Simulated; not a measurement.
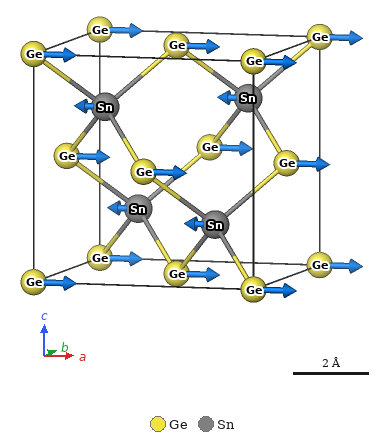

One vibrational mode of crystalline SnGe (a generated structure) at a fixed volume at the zone centre. Displacements are drawn as blue arrows; their common scale and sign are arbitrary. Style: ball-and-stick. Shown: the conventional cell (4 times the calculation's cell), slightly off an axis. Lengths and directions refer to the drawn axes.

The calculation used an electronic-structure code, DFT PBE, scalar-relativistic, plane waves, PAW. (plane-wave cutoff 420 eV; k-point mesh 12 × 12 × 12; occupations fermi dirac; smearing width 0.15 eV; no spin polarisation)

The frequencies depend somewhat on the k-mesh and the smearing.

> What mode is this, and where does it lie in the spectrum?

This is the T₂ mode (triply degenerate; one member of the set is drawn) at 226 cm⁻¹, the only optical level, infrared- and Raman-active by symmetry. The Ge sublattice moves against the Sn sublattice, along a; the kinetic energy is shared as Ge 62 %, Sn 38 %. In this calculation the crystal has no gap, so free carriers would screen its infrared response.

Timing: the PBE phonon run behind this took 1.7 min of wall time on one thread of Arm Neoverse N1. The command was `dft run input.yaml --threads 1 --pin off --max-ram 1228MiB --backend cpu --events-out ev --progress --plain --runs-dir out`. The host was shared, so the time is rough. The program was a development build.
